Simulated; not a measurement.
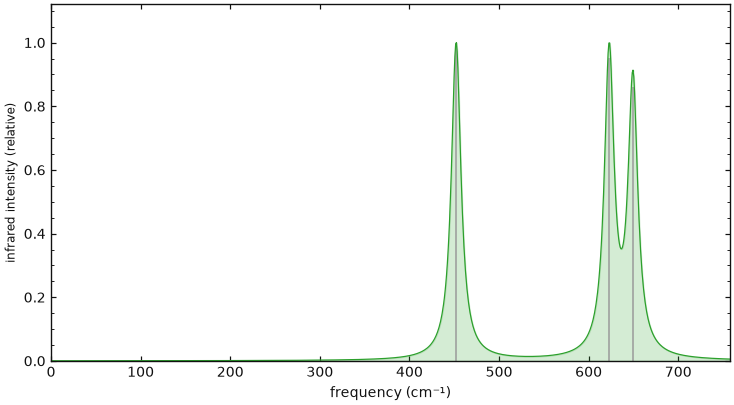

The plot gives the computed infrared spectrum of the zone-centre phonons for SiO₂, space group I4_1/amd (No. 141) (cell built by us, not taken from a database). Lines are broadened by Lorentzians of 13 cm⁻¹ full width; the spectrum is scaled to its strongest line. These are zero-field (TO) frequencies; inactive modes don't show.

Structure:
```yaml
crystal:
  lattice:
    - [-1.76357, 1.76357, 4.25940]
    - [1.76357, -1.76357, 4.25940]
    - [1.76357, 1.76357, -4.25940]
  atoms:
    - { symbol: Si, position: [0.00000, 0.00000, 0.00000] }
    - { symbol: Si, position: [0.75000, 0.25000, 0.50000] }
    - { symbol: O, position: [0.79216, 0.79216, 0.00000] }
    - { symbol: O, position: [0.95784, 0.45784, 0.50000] }
    - { symbol: O, position: [0.54216, 0.04216, 0.50000] }
    - { symbol: O, position: [0.20784, 0.20784, 0.00000] }
```

Computed with an electronic-structure code: infrared-active and silent optical phonons at the zone centre of an insulator with atoms at rest in the given cell, intensity summed over the level, zero macroscopic field, imaginary frequencies are negative; PAW. Level: PBE, no spin polarisation.

```csv
setting,value
wave cutoff,420 eV
k mesh,10×10×10
occupations,fixed
pressure,0 GPa
```

### Which are the strongest infrared lines?

The strongest infrared line is at 452.1 cm⁻¹, followed by 622.9 (95 % of it) and 649.4 (86 % of it).

The computed values:

```tsv
frequency (cm⁻¹)	degeneracy	infrared ((D/Å)²/amu)
332.1	2	0
365.1	2	0
452.1	2	51.5
622.9	2	49
638.9	1	0
645.6	1	0
649.4	1	44.2
649.8	1	0
758.8	1	0
894.5	2	0
```

Cost: the PBE phonon run behind this needed 15 min on one thread of Intel Xeon Platinum 8259CL (Skylake/Cascade Lake), with a peak memory of 2 GiB. Launch command: `dft run input.yaml --threads 1 --pin off --max-ram 2560MiB --backend cpu --events-out ev --progress --plain --runs-dir out`. The host was shared, and the program was a development build.
